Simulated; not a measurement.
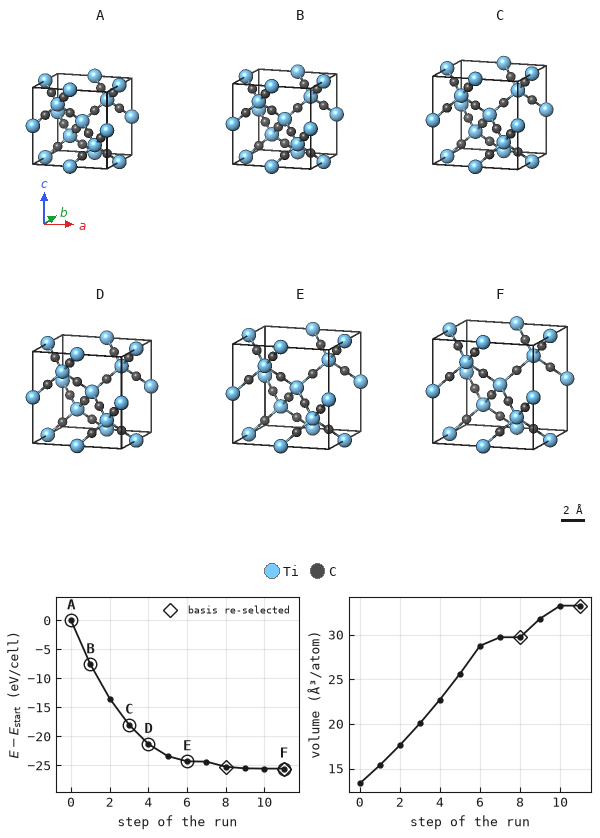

Frames of a relaxation of solid TiC$_{2}$ (built on the beta-cristobalite_227 type) (coarse preliminary run), marked on the history of the run. A ball-and-stick model of the conventional cell (4 times the calculation's cell), seen slightly off an axis. Lengths and directions refer to the drawn axes.

Case: beta-cristobalite type (Fd-3m, No. 227).

All numbers below come from DFT r2SCAN, scalar-relativistic, plane waves, PAW.

Input file:
```yaml
crystal:
  lattice:
    - [0.0, 3.4191742631, 3.4191742631]
    - [3.4191742631, 0.0, 3.4191742631]
    - [3.4191742631, 3.4191742631, 0.0]
  atoms:
    - { symbol: Ti, position: [0.5, 0.5, 0.5] }
    - { symbol: Ti, position: [0.75, 0.75, 0.75] }
    - { symbol: C, position: [0.625, 0.625, 0.625] }
    - { symbol: C, position: [0.125, 0.625, 0.625] }
    - { symbol: C, position: [0.625, 0.625, 0.125] }
    - { symbol: C, position: [0.625, 0.125, 0.625] }
basis:
  ecutwfc: 500
kpoints:
  mp_grid: { grid: [4, 4, 4] }
hamiltonian:
  xc: r2scan
scf:
  occupations: { method: gaussian, width: 0.1 }
  lower_state_search: "off"
output:
  forces: true
  stress: true
  eigenvalues: true
relax:
  adjacent_minimum: "off"
  f_tol: 0.04
  max_steps: 70
  cell: { stress_tol: 0.4 }
```

Launched with:
```bash
dft run input.yaml --threads 1 --pin off --max-ram 2560MiB --backend cpu --events-out ev --progress --plain --runs-dir out
```

Q: Describe the path.

A: No atom moves by more than 0.005 Å relative to the cell. Cell: a = b = c 6.838 → 9.277 Å (+35.7 %). Volume +149.7 %. Near-neighbour distances that change, for instance: Ti1–Ti2 2.961 → 4.017 Å, Ti1–C3 1.481 → 2.009 Å. The space group stays Fd-3m (No. 227). After 9 accepted moves (11 points after the start) the energy has fallen by 25.543 eV per cell of the calculation. All forces vanish by symmetry, so only the cell relaxes. The pressure goes from 118.64 to −0.25 GPa. At 2 points the geometry stayed and the basis and grid were re-selected for the new cell (energy shift of 0.885 eV per cell of the calculation at most each time). Energy changes below include the shifts from bases selected anew. From step 0 to 1: volume +15.3 %, energy −7.570 eV per cell of the calculation. From step 1 to 3: volume +30.6 %, energy −10.418 eV per cell of the calculation. From step 3 to 4: volume +13.3 %, energy −3.312 eV per cell of the calculation. From step 4 to 6: volume +26.5 %, energy −2.987 eV per cell of the calculation. From step 6 to 11: volume +15.6 %, energy −1.256 eV per cell of the calculation.

The r2SCAN cell relaxation behind this (6 atoms in its input) took 45 s on one thread of Intel Xeon 6975P-C (Granite Rapids), with a peak memory of 0.95 GiB. The host was shared, so the time is rough. The program was a development build.
